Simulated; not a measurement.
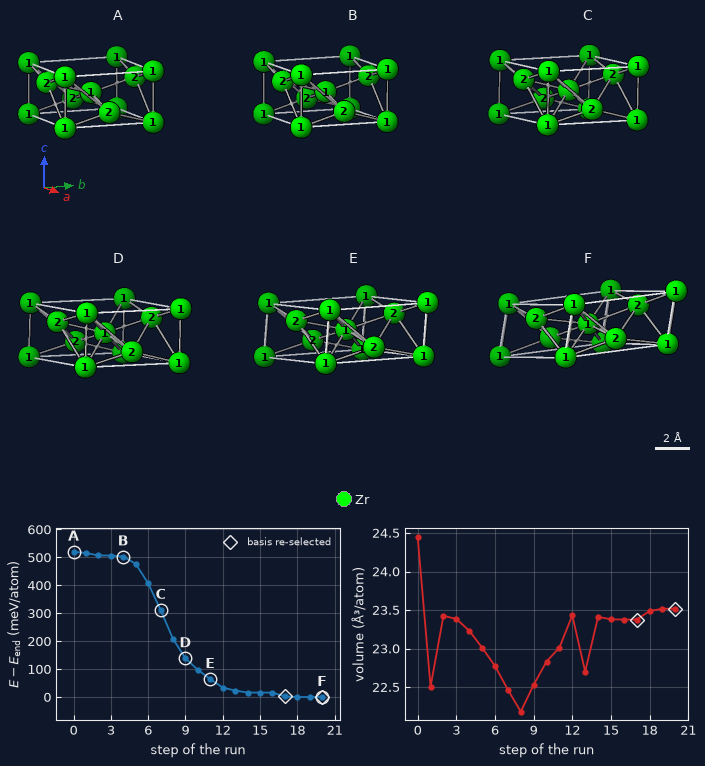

Frames of a relaxation of a crystal of Zr (a generated structure, set up in I4_1/amd), marked on the history of the run. A ball-and-stick model of the conventional cell (2 times the calculation's cell), seen slightly off an axis. Lengths and directions refer to the drawn axes.

Phase: beta-Sn type.

Theory: DFT, r2SCAN, plane waves (500 eV) with PAW, scalar-relativistic. (plane-wave cutoff 500 eV; k-point mesh 12 × 12 × 8; occupations fermi dirac; smearing width 0.1 eV; no spin polarisation; cell and atoms relaxed; force threshold 0.01 eV/Å; at most 60 steps)

### Describe the path.

After 18 accepted moves (20 points after the start) the energy has fallen by 520 meV per atom. Largest force component: 0.0012 eV/Å at the start, 0.00031 eV/Å at the end. Pressure: −3.19 GPa at the start and 0.00 GPa at the end. At 2 points the geometry stayed and the basis and grid were re-selected for the new cell (energy shift of 13.8 meV per atom at most each time). The largest moves relative to the cell, 0.23 Å, are those of Zr1 and Zr2. Zr1 goes along [−1 1 0]. The drawn cell changes as follows: a = b 5.637 → 6.093 Å (+8.1 %), c 3.078 → 3.244 Å (+5.4 %), α 90.0° → 74.6°, β 90.0° → 74.6°, γ 90.0° → 54.9°; the volume changes by −3.8 %. Among the contacts that change: Zr1–Zr1 4.272 → 3.245 Å, Zr1–Zr2 3.643 → 3.190 Å, Zr1–Zr2 (another image) 2.921 → 3.187 Å, Zr1–Zr1 (another image) 3.078 → 3.244 Å. New near contacts form: Zr1–Zr1 (4.27 → 3.24 Å), Zr2–Zr2 (4.27 → 3.24 Å). The space group (tolerance 0.01 Å) goes from I4_1/amd (No. 141) to P6_3/mmc (No. 194). Energy changes below include the shifts from bases selected anew. From step 0 to 4: volume −5.0 %, energy −17.0 meV per atom. From step 4 to 7: Zr atoms move most (0.03 Å), volume −3.3 %, energy −191 meV per atom. From step 7 to 9: Zr atoms move most (0.02 Å), volume +0.3 %, energy −173 meV per atom. From step 9 to 11: Zr atoms move most (0.08 Å), volume +2.1 %, energy −74.5 meV per atom. From step 11 to 20: Zr atoms move most (0.10 Å), volume +2.2 %, energy −64.2 meV per atom.

```
step  E − E(0), meV/atom  largest force component, eV/Å  pressure, GPa  volume, Å³/atom                      note
   0                0.00                         0.0012          -3.19           24.445                          
   1               -4.47                         0.0022           3.36           22.507                          
   2              -13.18                         0.0006          -0.10           23.425                          
   3              -13.63                         0.0043           0.00           23.385                          
   4              -17.02                         0.0066           0.31           23.232                          
   5              -43.39                         0.0134           0.62           23.012                          
   6             -113.10                         0.0466           1.02           22.774                          
   7             -208.31                         0.0990           2.23           22.467                          
   8             -312.32                         0.0839           3.78           22.183                          
   9             -381.51                         0.0621           2.36           22.530                          
  10             -423.13                         0.0399           1.48           22.832                          
  11             -456.06                         0.0531           1.08           23.013                          
  12             -486.31                         0.0273          -0.25           23.431                          
  13             -497.02                         0.0415           2.97           22.701                          
  14             -504.07                         0.0023          -0.11           23.411                          
  15             -504.30                         0.0002          -0.02           23.380                          
  16             -504.31                         0.0003           0.01           23.376                          
  17             -518.11                         0.0009           0.58           23.376  same geometry, new basis
  18             -520.11                         0.0004           0.12           23.488                          
  19             -520.20                         0.0003           0.00           23.517                          
  20             -520.29                         0.0003           0.00           23.517  same geometry, new basis
```

The r2SCAN relaxation behind this (2 atoms in its input) needed 12 min of wall time on one thread of Intel Xeon Platinum 8259CL (Skylake/Cascade Lake). Command: `dft run input.yaml --threads 1 --pin off --max-ram 3584MiB --backend cpu --events-out ev --progress --plain --runs-dir out`. The host was shared, and the program was a development build.
